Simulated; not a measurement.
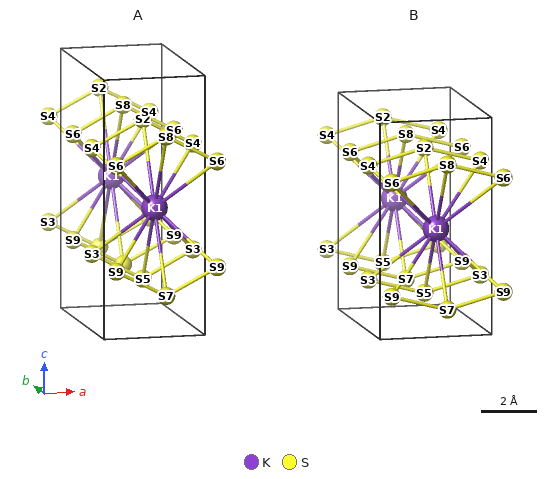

Two geometries of solid KS₈ (a generated structure, set up in Pmmm), drawn at one scale. One is the start of a relaxation, the other its converged end. A ball-and-stick model of the cell of the calculation, seen slightly off an axis.

Computed with DFT PBE+D3(BJ), scalar-relativistic, plane waves, PAW. (plane-wave cutoff 420 eV; k-point mesh 10 × 6 × 6; occupations gaussian; smearing width 0.1 eV; no spin polarisation; cell and atoms relaxed; force threshold 0.01 eV/Å; at most 80 steps)

Q: Which geometry has the lower energy?

A: Structure A is the relaxed one. Over 12 accepted moves (15 points after the start) the energy falls by 128 meV per atom. Largest force component: 0.36 eV/Å at the start, 0.0014 eV/Å at the end. The pressure goes from −0.05 to −0.01 GPa. The line search rejected the trial step at point 6 of the run, counted from 0. The SCF was repeated twice at an unchanged geometry on a basis and grid sized afresh for the cell, which shifted the energy by 1.8 meV per atom at most. The largest moves relative to the cell, 0.57 Å, are those of S3, S4, S6 and S9. S3 goes along +c. K stays in place. The volume changes by +12.3 %, with a 4.204 → 3.796 Å (−9.7 %), b 6.359 → 6.611 Å (+4.0 %), c 8.042 → 9.623 Å (+19.7 %). Near-neighbour distances that change, for instance: S2–S5 2.660 → 3.709 Å, K1–S2 3.212 → 3.463 Å, K1–S3 3.474 → 3.306 Å, S2–S4 2.179 → 2.143 Å. Among the angles between lasting bonds that change: S2–S4–S2 149.4° → 124.7°, K1–S4–S2 64.6° → 75.6°, K1–S2–S4 77.6° → 67.6°. The space group stays Pmmm (No. 47). The run took 25 min on 1 thread of Intel(R) Xeon(R) Processor @ 2.50GHz (Skylake/Cascade Lake), with other jobs on the host, peak memory 0.9 GiB.
